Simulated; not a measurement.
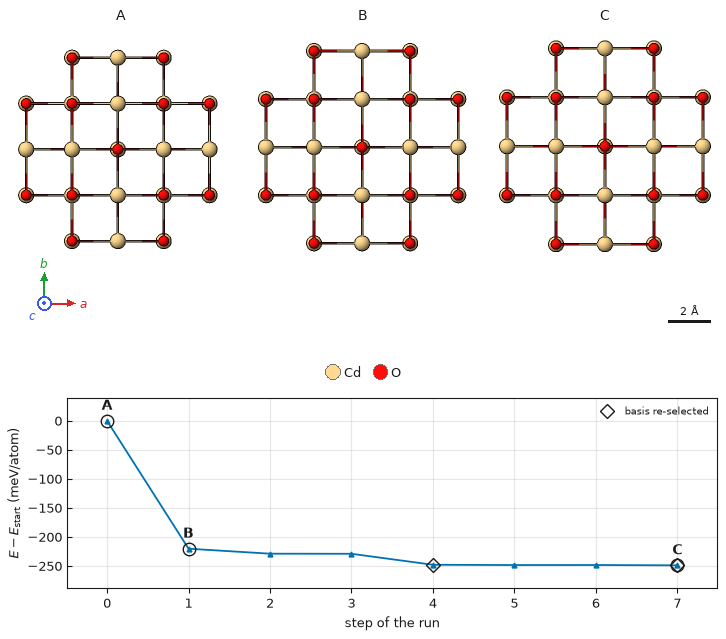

Frames of a relaxation of a crystal of CdO (a generated structure, set up in Fm-3m), marked on the history of the run. The picture is a ball-and-stick view of the conventional cell (4 times the calculation's cell), seen along the c axis. Lengths and directions refer to the drawn axes.

Case: cell and atoms relaxed from a first guess.

Method: DFT, PBE, PAW with the program's default frozen-core files, scalar-relativistic.

The input:
```yaml
crystal:
  lattice:
    - [0.0, 2.2322827293, 2.2322827293]
    - [2.2322827293, 0.0, 2.2322827293]
    - [2.2322827293, 2.2322827293, 0.0]
  atoms:
    - { symbol: Cd, position: [0.0, 0.0, 0.0] }
    - { symbol: O, position: [0.5, 0.5, 0.5] }
kpoints:
  mp_grid: { grid: [16, 16, 16] }
scf:
  occupations: { method: fermi_dirac, width: 0.08 }
hamiltonian:
  xc: pbe
  pseudopotentials: { kind: paw }
output:
  forces: true
  stress: true
relax:
  f_tol: 0.005
  max_steps: 80
  cell: {}
```

Run as
```bash
dft run input.yaml --threads 1 --pin off --max-ram 2048MiB --backend cpu --events-out ev --progress --plain --runs-dir out
```

Question: What happens along the run?

Answer: The energy falls by 249 meV per atom in 5 accepted moves (7 points after the start). All forces vanish by symmetry, so only the cell relaxes. The pressure goes from 39.70 to 0.01 GPa. At 2 points the geometry stayed and the basis and grid were re-selected for the new cell (energy shift of 18.9 meV per atom at most each time). The atoms keep their places relative to the cell (all moves are under 0.005 Å). Cell: a = b = c 4.465 → 4.768 Å (+6.8 %). Volume +21.8 %. Some distances before and after: Cd1–O2 2.232 → 2.384 Å. The space group stays Fm-3m (No. 225). Cost: 22 s on 1 thread of Intel(R) Xeon(R) Platinum 8259CL CPU @ 2.50GHz (Skylake/Cascade Lake), on a shared host, peak memory 0.5 GiB. Energy changes below include the shifts from bases selected anew. From step 0 to 1: volume +15.3 %, energy −220 meV per atom. From step 1 to 7: volume +5.6 %, energy −28.7 meV per atom.
